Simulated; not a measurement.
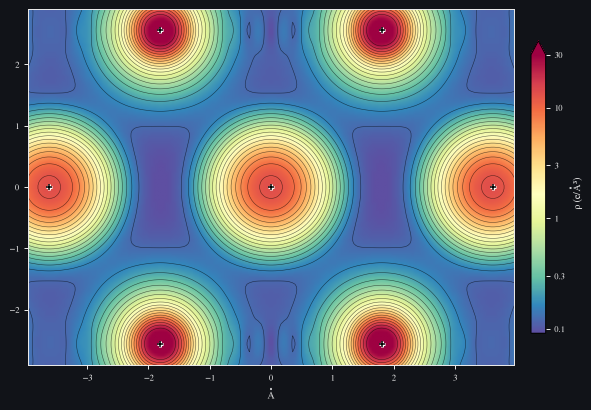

The valence charge density (pseudo) on a plane through atoms (crosses mark nuclei in the plane).

These are results of DFT PBE+U, scalar-relativistic, plane waves, PAW, not measurements.

Candidates:
A. KYbS2, a = 3.98 Å, b = 3.98 Å, c = 21.65 Å, α = 90.00°, β = 90.00°, γ = 120.00°. Space group R-3m; started from the NaFeO2 prototype; Hubbard U of 6 eV on Yb f only; spin-polarised.
B. GdZn, a = 3.62 Å, b = 3.62 Å, c = 7.24 Å, α = 90.00°, β = 90.00°, γ = 90.00°. Space group Pm-3m; started from the CsCl prototype; Hubbard U of 7 eV on Gd f only; the program warned that this state isn't the lowest known; spin-polarised.
C. GdBi, a = 4.52 Å, b = 4.52 Å, c = 22.16 Å, α = 90.00°, β = 90.00°, γ = 120.00°. Space group Fm-3m; started from the rocksalt prototype, which need not be the ambient phase; Hubbard U of 6 eV on Gd f only; spin-polarised.

**Which candidate gave the map?**

Candidate B: GdZn on the (11̄0) plane of the cell of the magnetic structure, which holds Gd and Zn. Gd–Zn (3.13 Å): ρ is about 0.14 e/Å³ halfway.

Run times: 3 timed runs behind this (PBE+U single point; inputs of 4 atoms) took 11 to 26 s of wall time each, on 4 threads of Arm Neoverse V1 or Intel Xeon Platinum 8259CL (Skylake/Cascade Lake). The hosts were shared with other jobs. The program was a development build.
